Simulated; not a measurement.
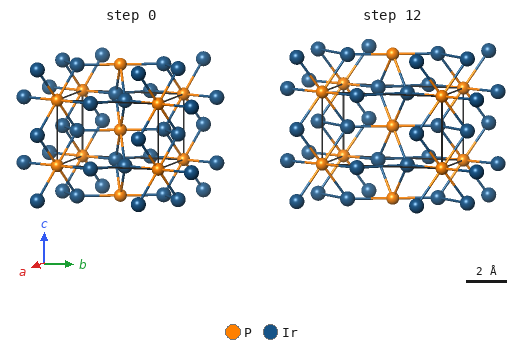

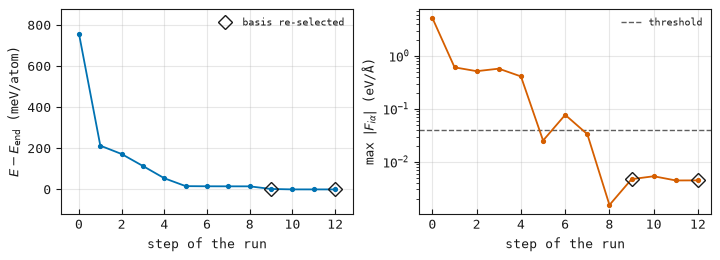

First and last geometry of a relaxation of crystalline PIr2 (built on the marcasite_58 type) (coarse preliminary run), with the history of the run. Style: ball-and-stick. Shown: the cell of the calculation, slightly off an axis.

Case: marcasite type (Pnnm, No. 58).

All numbers below come from DFT PBE, scalar-relativistic, plane waves, PAW.

Input file:
```yaml
crystal:
  lattice:
    - [4.4345177382, 0.0, 0.0]
    - [0.0, 5.4122946772, 0.0]
    - [0.0, 0.0, 3.3787181903]
  atoms:
    - { symbol: P, position: [0.0, 0.0, 0.0] }
    - { symbol: P, position: [0.5, 0.5, 0.5] }
    - { symbol: Ir, position: [0.2004, 0.3787, 0.0] }
    - { symbol: Ir, position: [0.7996, 0.6213, 0.0] }
    - { symbol: Ir, position: [0.7004, 0.1213, 0.5] }
    - { symbol: Ir, position: [0.2996, 0.8787, 0.5] }
basis:
  ecutwfc: 420
kpoints:
  mp_grid: { grid: [4, 4, 6] }
hamiltonian:
  xc: pbe
scf:
  occupations: { method: gaussian, width: 0.1 }
  lower_state_search: "off"
output:
  forces: true
  stress: true
  eigenvalues: true
relax:
  adjacent_minimum: "off"
  f_tol: 0.04
  max_steps: 70
  cell: { stress_tol: 0.4 }
```

Command:
```bash
dft run input.yaml --threads 1 --pin off --max-ram 2560MiB --backend cpu --events-out ev --progress --plain --runs-dir out
```

> Did the run converge, and what did it change?

It converged. After 10 accepted moves (12 points after the start) the energy has fallen by 758 meV per atom. Largest force component: 5.2 eV/Å at the start, 0.0045 eV/Å at the end. Pressure: 57.44 GPa at the start and −0.09 GPa at the end. The SCF was repeated twice at an unchanged geometry on a basis and grid sized afresh for the cell, which shifted the energy by 12.8 meV per atom at most. The largest moves relative to the cell, 0.34 Å, are those of Ir3, Ir4, Ir5 and Ir6. Ir3 goes along [1 −1 0]. P stays in place. Cell: a 4.435 → 3.733 Å (−15.8 %), b 5.412 → 6.418 Å (+18.6 %), c 3.379 → 3.720 Å (+10.1 %). Volume +9.9 %. Among the contacts that change: Ir3–Ir4 2.210 → 2.831 Å, P1–Ir3 2.234 → 2.331 Å, P1–Ir5 2.247 → 2.343 Å. Bond angles that change, for instance: P2–Ir3–Ir4 107.6° → 85.3°, Ir3–P1–Ir5 88.1° → 74.9°, Ir3–P1–Ir6 91.9° → 105.1°. The space group stays Pnnm (No. 58).

The PBE cell relaxation behind this (6 atoms in its input) took 2 min of wall time on one thread of Arm Neoverse V1, with a peak memory of 0.41 GiB. The host was shared with other jobs. The program was a development build.
